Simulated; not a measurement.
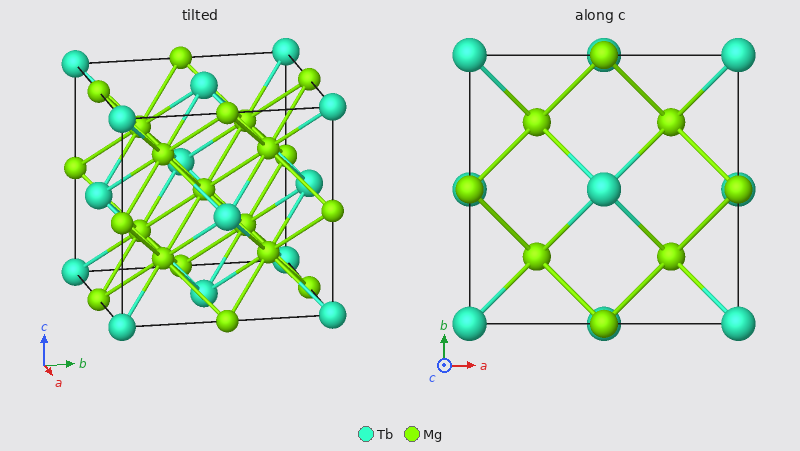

The image is a ball-and-stick drawing of a crystal, viewed slightly off an axis and along the c axis. One conventional unit cell is framed, with atoms on its boundary repeated.

Cell parameters: a = 7.36 Å, b = 7.36 Å, c = 7.36 Å, α = 90.00°, β = 90.00°, γ = 90.00°.

**Read off the composition.**

TbMg₃. The cell holds 4 Tb, 12 Mg, counting shared atoms by their share.

**Which of the Bravais lattices applies?**

Face-centred cubic.

**State the space group and its number.**

Fm-3m (No. 225), with Tb on 4a, Mg on 4b and Mg on 8c.

**What is the name of this structure type?**

D0₃ (BiF₃ or Fe₃Al type).

**What kind of network do the bonds form?**

The bonds build a three-dimensional framework.

Provenance: a structure type known for this compound. The cell was then strained or its atoms displaced on purpose. The program was used for an electronic-structure calculation on it.

The PBEsol single point behind this (4 atoms in its input) took 17 s of wall time on 4 threads (processor not recorded). The command was `dft run input.yaml --threads 4 --pin off --max-ram 4096MiB --backend cpu --events-out ev --progress --plain --runs-dir out`. The program was a development build.
